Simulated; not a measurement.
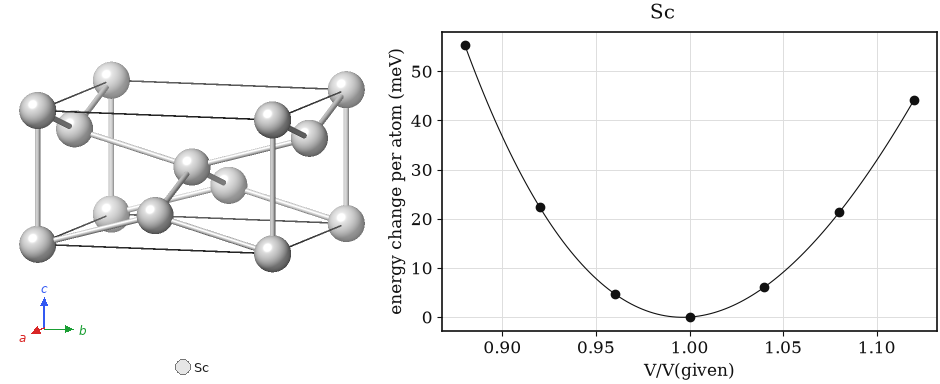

The figure shows the energy change per atom against V/V(given) for Sc, space group I4_1/amd (No. 141). The conventional cell is drawn beside the plot.

Starting cell:
```xyz
2
Lattice="-2.8684 2.8683 1.5724 2.8683 -2.8684 1.5724 2.8684 2.8684 -1.5726" Properties=species:S:1:pos:R:3 pbc="T T T"
Sc    0.0000    5.7367   -0.0002
Sc    0.0000    2.8683    0.7861
```

How it was computed, with an electronic-structure code: plane-wave DFT, scalar-relativistic PAW made under PBE with cores redone for the functional, no dispersion; the given relaxed cell is scaled uniformly, energy at zero smearing counts from the unscaled cell, pressure at the given Fermi-Dirac smearing is positive in compression. Level: RPBE, no spin polarisation.

wave cutoff 420 eV; smearing width 0.1 eV; k mesh 13×13×9.

V(given) is 25.87 Å³/atom.

From this curve and the settings, what does the calculation give for the pressure at the same points?

The pressure falls from 6.58 GPa at V/V(given) 0.88 to −3.91 GPa at 1.12, and changes sign near 1.00.

```tsv
V/V(given)	pressure (GPa)
0.88	6.58
0.92	3.99
0.96	1.82
1.00	0.00
1.04	-1.54
1.08	-2.83
1.12	-3.91
```

Keep in mind: bonds stretch with the cell, so the curve is stiffer than the relaxed crystal.

Timing: 7 timed runs behind this (RPBE equation of state; inputs of 2 atoms) needed 5.8 to 6.8 s of wall time each (median 6.3 s), on 2 threads (processor not recorded). The program was a development build.
